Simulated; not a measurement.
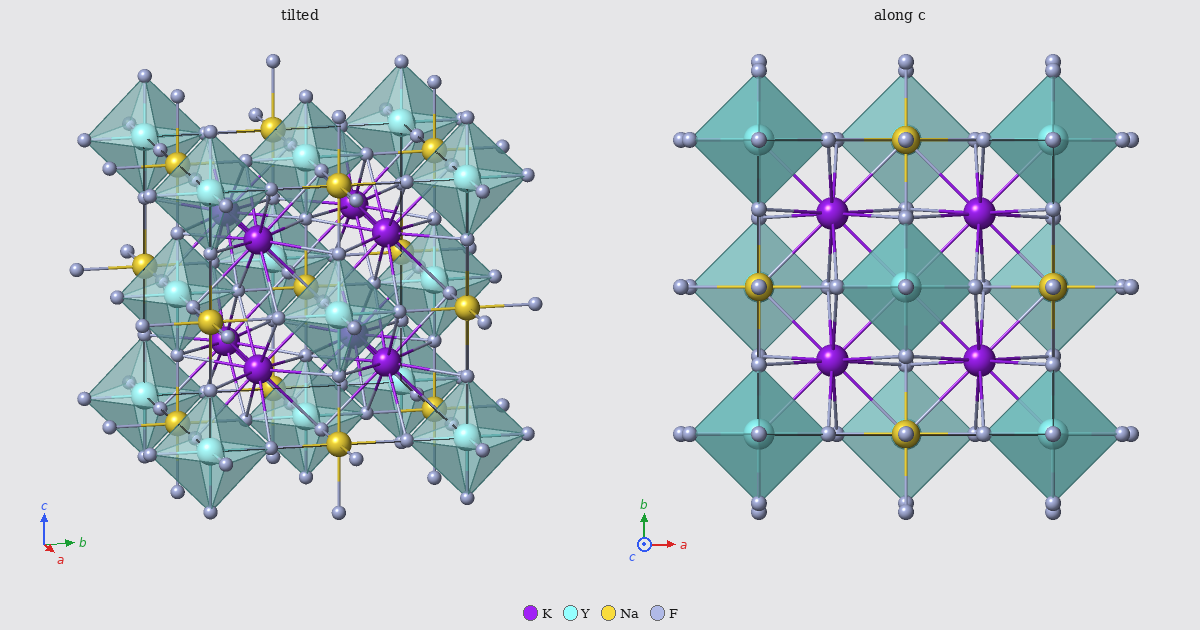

An orthographic polyhedral view of the structure, slightly off an axis and along the c axis. Lines trace the edges of the conventional unit cell. Some atoms of the next cells are drawn as well. Cell: a = 8.76 Å, b = 8.76 Å, c = 8.76 Å, α = 90.00°, β = 90.00°, γ = 90.00°.

The model is a generated cell, made by putting these elements into a known structure type (the compound may or may not exist in this form); its atoms and cell weren't optimised. A calculation with the program used it as input.

**Give a description of the structure.**

Composition: K₂NaYF₆. The symmetry is that of Fm-3m (No. 225), on a face-centred cubic lattice. The prototype is double perovskite (elpasolite, K₂NaAlF₆ type). It has 40 atoms to the cell (8 K, 4 Na, 4 Y, 24 F). The polyhedra are YF6 octahedra; they share no atoms with one another. K bonds to twelve F in a cuboctahedral arrangement at about 3.1 Å. Each Y has six F in an octahedral arrangement at about 2.1 Å. The Na atoms are each bonded to six F in an octahedral arrangement at about 2.3 Å. Each F is bonded to four K, one Y and one Na in a distorted octahedral arrangement (about 3.1 Å to K, 2.1 Å to Y, 2.3 Å to Na).

The numbers come from DFT, PAW plane waves, PBE0, using a kinetic-energy cutoff of 420 eV, k-points about 0.62 Å⁻¹ apart, Fermi-Dirac smearing of 0.1 eV, no spin polarisation.

**Is it conducting or gapped at this level?**

An insulator at this level, with a gap of 9.37 eV on the k-mesh.

**Predict the Bader charges.**

K +0.92 e; Na +0.91 e; Y +2.35 e; F -0.85 e.

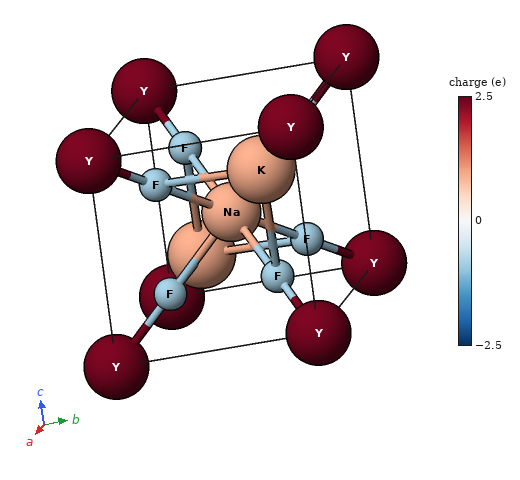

The atoms coloured by those charges. The run's cell of 10 atoms is drawn, so axes and origin can differ from the first picture.

**Do the forces and the stress vanish for this geometry?**

No. The largest force is 1.89 eV/Å, on F. The pressure is 5.7 GPa, so the cell would expand.

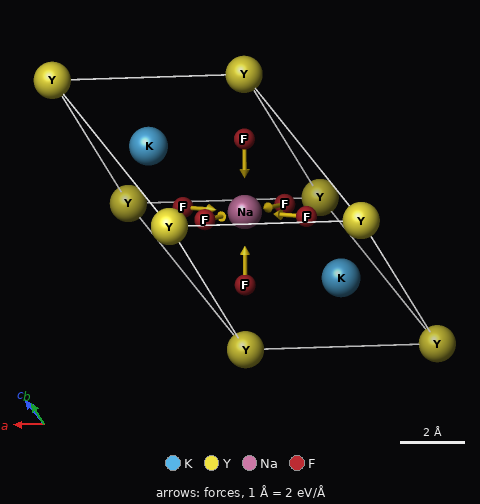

The forces as arrows. The run's cell of 10 atoms is drawn, so axes and origin can differ from the first picture.

Cost: the run behind this (10 atoms in its input) took 38 s (wall time) on 2 threads (processor not recorded). The program was a development build.
